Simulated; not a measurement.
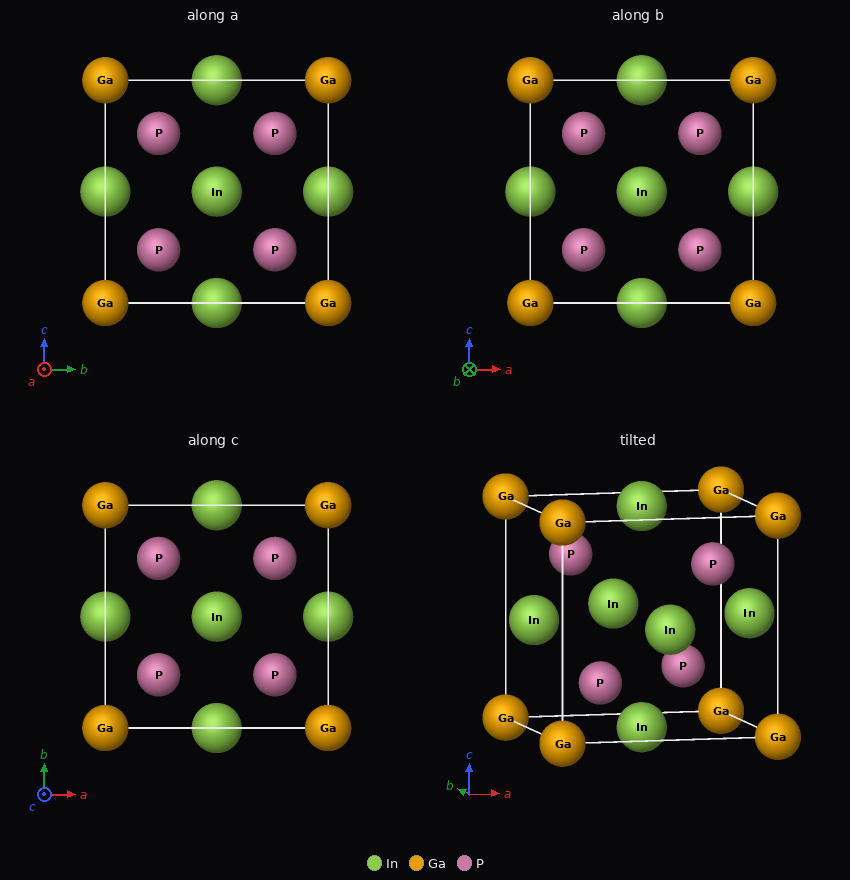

The figure gives a spheres-only picture of the atoms, viewed along the a axis, along the b axis, along the c axis and slightly off an axis. The edges of the conventional unit cell are marked.

Lattice parameters: a = 5.8473 Å, b = 5.8473 Å, c = 5.8473 Å, α = 90.000°, β = 90.000°, γ = 90.000°.

> Give the atomic positions as a CIF in P1 with every atom of the cell, with free fractional coordinates to two decimals.

```cif
data_structure
_symmetry_space_group_name_H-M 'P 1'
_symmetry_Int_Tables_number 1
_cell_length_a 5.8473
_cell_length_b 5.8473
_cell_length_c 5.8473
_cell_angle_alpha 90.000
_cell_angle_beta 90.000
_cell_angle_gamma 90.000
_cell_volume 199.93
loop_
_atom_site_label
_atom_site_type_symbol
_atom_site_fract_x
_atom_site_fract_y
_atom_site_fract_z
_atom_site_occupancy
In1 In 0.50 0.00 0.50 1
In2 In 0.50 0.50 0.00 1
In3 In 0.00 0.50 0.50 1
Ga1 Ga 0.00 0.00 0.00 1
P1 P 0.24 0.76 0.76 1
P2 P 0.24 0.24 0.24 1
P3 P 0.76 0.76 0.24 1
P4 P 0.76 0.24 0.76 1
```

Starting structure: a structure type filled with these elements by a generator (whether the compound takes this form wasn't checked). The geometry was optimised with DFT PBE, scalar-relativistic, plane waves, PAW.

The PBE cell relaxation behind this (8 atoms in its input) took 8.4 s of wall time on 4 threads of Arm Neoverse V2, with a peak memory of 0.58 GiB. The command was `dft run input.yaml --threads 4 --pin off --max-ram 8192MiB --backend cpu --events-out ev --progress --plain --runs-dir out`. The host was shared, so the time is rough. The program was a development build.
